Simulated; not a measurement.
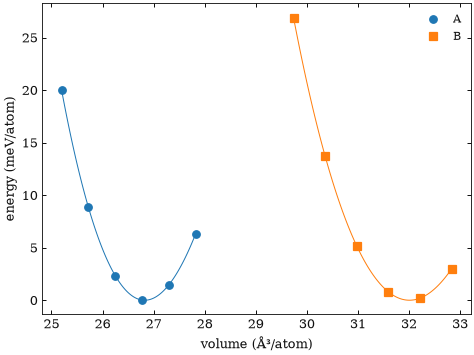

The figure compares two calculations of the energy against volume, each curve from its own zero. The first is for PaCl₄, space group I4_1/amd (No. 141) (cell built by us, not taken from a database).

The cell holds 10 atoms.

Calculation: plane-wave DFT, no spin polarisation; energies at scaled volumes of the given cell, shape and fractions fixed, counted from the fit's minimum, third-order Birch-Murnaghan fit. Level: PBE.

- k mesh: 5×5×5
- occupations: Fermi–Dirac
- smearing width: 0.05 eV
- potentials: built-in PAW
- wave cutoff: 420 eV
- density cutoff: 1680 eV

In the second, Cl is replaced by Br on all its sites, which gives PaBr₄ in the same structure.

Which of A and B is the second calculation, and what did the change do?

B. The equilibrium volume rises from 26.82 to 32.01 Å³/atom (+19 %) and the bulk modulus falls from 58.2 to 47.0 GPa (−19 %).

For both, limits of the calculation: spin-orbit coupling left out, heavy elements; the atomic fractions, and in a volume scan the shape, are frozen while scaling, which makes layered, chain and framework solids too stiff.

V0 and the bulk modulus come from third-order Birch–Murnaghan fits.

Timing: of two timed runs behind this (PBE equation of state; inputs of 10 atoms), the shorter took 36 s of wall time and the longer 44 s, on 4 threads of Arm Neoverse V1. The hosts were shared, and the program was a development build.
